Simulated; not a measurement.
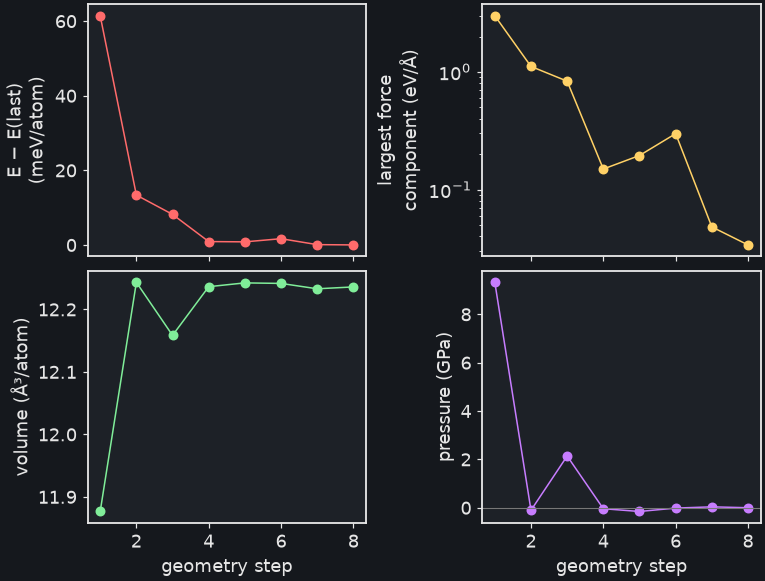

History of a geometry optimisation. The run: SiNi3Mo2 (P1, 24 atoms in the cell), by the program, DFT PBEsol, scalar-relativistic, plane waves, PAW; cutoff 420 eV, 3×2×2 k-mesh, Gaussian smearing of 0.1 eV. Atoms and cell relax. A closing SCF on a freshly chosen basis isn't drawn.

The optimisation met its thresholds at geometry 8, counting the start as the first. The energy fell by about 61 meV/atom from the first step to the last. Step 6 went uphill and was rejected by the line search. The largest force component goes from about 3 eV/Å at the start to 0.034 eV/Å at the end. The volume grows from 11.88 to 12.24 Å³ per atom (+3.0 %), as the pressure goes from 9.3 GPa to about 0 GPa.

The PBEsol cell relaxation behind this (24 atoms in its input) took 3.1 min (wall time) on 4 threads of AMD EPYC 7R43 (Zen 3), with a peak memory of 1.6 GiB. The host was shared, and the program was a development build.
